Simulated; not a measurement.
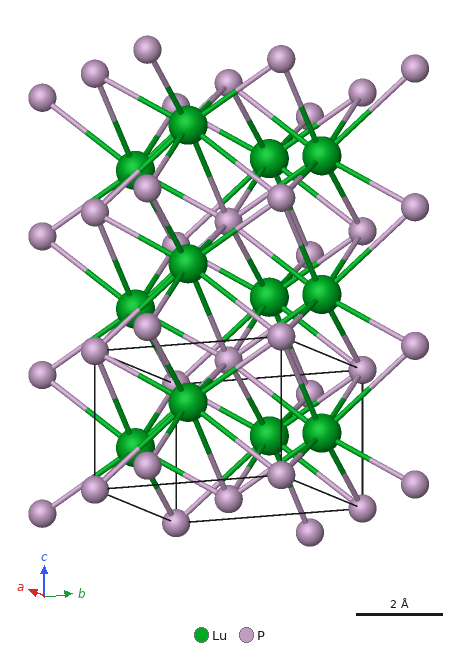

The starting point is crystalline LuP (built on the PbO type). The picture is a ball-and-stick view of the cell of the calculation, repeated 1 × 1 × 3 with one cell outlined, seen from a free direction.

Level of theory: DFT PBEsol, scalar-relativistic, plane waves, PAW. Set-up: plane-wave cutoff 420 eV; k-point mesh 6 × 6 × 10; occupations gaussian; smearing width 0.05 eV; no spin polarisation.

Change: The volume is changed by +2.0 %. The cell's shape and the atoms are relaxed at that volume.

> Predict the response.

It costs 1.9 meV per atom. The pressure goes from 0.0 to −1.7 GPa. It is metallic before and after. The drawn cell changes as follows: a = b 4.779 → 4.807 Å (+0.6 %), c 3.313 → 3.341 Å (+0.8 %); the volume changes by +2.0 %. The largest moves relative to the cell, 0.017 Å, are those of Lu atoms. P stays in place. Among the bonded contacts that change: Lu–P 3.060 → 3.091 Å, Lu–P 2.771 → 2.780 Å. The space group stays P4/nmm (No. 129).

Wall-clock times with 4 atoms in the input: PBEsol fixed-volume relaxation, 28 s; PBEsol cell relaxation, 77 s. They ran on 4 threads (processor not recorded). Each time covers all that its run computed. The program was a development build.
